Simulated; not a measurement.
This input was run:

```
crystal:
  lattice:
    - [4.1142099847, 2.3753402255, 0.8651720458]
    - [-4.1142099847, 2.3753402255, 0.8651720458]
    - [0.0, -4.750680501, 0.8651719085]
  atoms:
    - { symbol: Al, position: [0.0, 0.0, 0.0] }
    - { symbol: Cu, position: [0.5, 0.5, 0.0] }
    - { symbol: Cu, position: [0.0, 0.5, 0.5] }
    - { symbol: Cu, position: [0.5, 0.0, 0.5] }
basis:
  ecutwfc: 500
kpoints:
  mp_grid: { grid: [18, 18, 18] }
  band_path:
    path:
      - [[0.0, 0.0, 0.0], [0.5, 0.0, 0.0], [0.5, -0.5, 0.5], [0.18877734, -0.81122266, 0.18877734]]
      - [[0.18877734, 0.18877734, 0.18877734], [0.0, 0.0, 0.0], [0.5, -0.5, 0.0]]
    npoints: 14
hamiltonian:
  xc: r2scan
scf:
  occupations: { method: gaussian, width: 0.1 }
  n_extra_bands: 10
output:
  forces: true
  stress: true
  eigenvalues: true
  populations: true
  dos: { projected: true, de: 0.02, nscf_kmesh: { grid: [22, 22, 22] } }
  bader: true
  write_density: true
  write_potential: true
  elf: true
  volumetric_format: npy
```

Run as:
```bash
dft run input.yaml --threads 1 --pin off --max-ram 3072MiB --backend cpu --events-out ev --progress --plain --runs-dir out
```

What does the calculation give for the electronic structure? The path is Γ–L–T–P0|P2–Γ–F.

A metal: 3 bands cross the Fermi level along this path. Bands cross the Fermi level on Γ–L, L–T, T–P0 and P2–Γ, and not on Γ–F. At T the nearest levels lie 1.78 eV below and 1.53 eV above the Fermi level. The density of states at the Fermi level is about 1.1 per eV and cell (mean within 0.25 eV), or 0.28 per atom.

The structure is an invented one, so it need not be a known or stable phase. The cell is at −5 GPa in this functional.

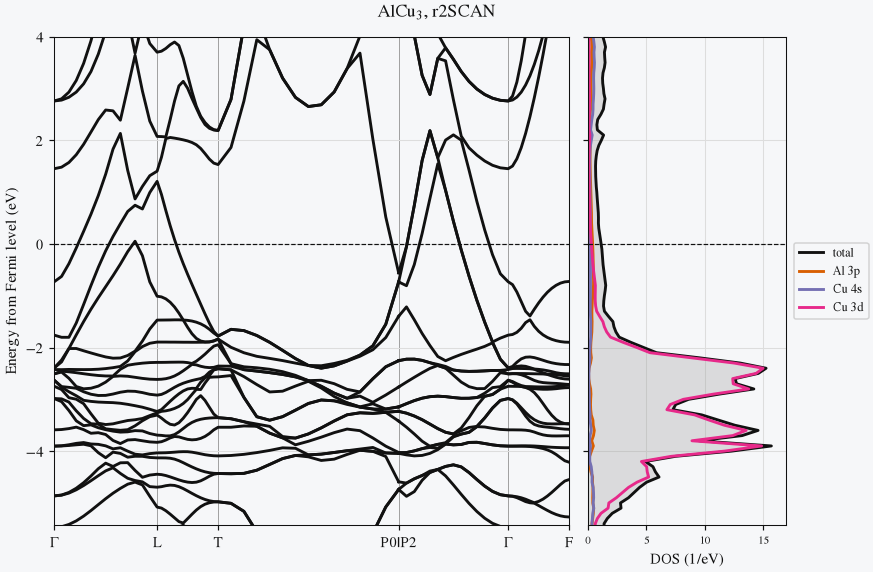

Band structure and density of states. Energies are counted from the Fermi level. The partial curves are projected on Löwdin-orthogonalised atomic shells.

Cost: the r2SCAN single point behind this (4 atoms in its input) took 6.3 min (wall time) on one thread of Arm Neoverse V1, with a peak memory of 1.9 GiB. The host was shared, so the time is rough. The program was a development build.
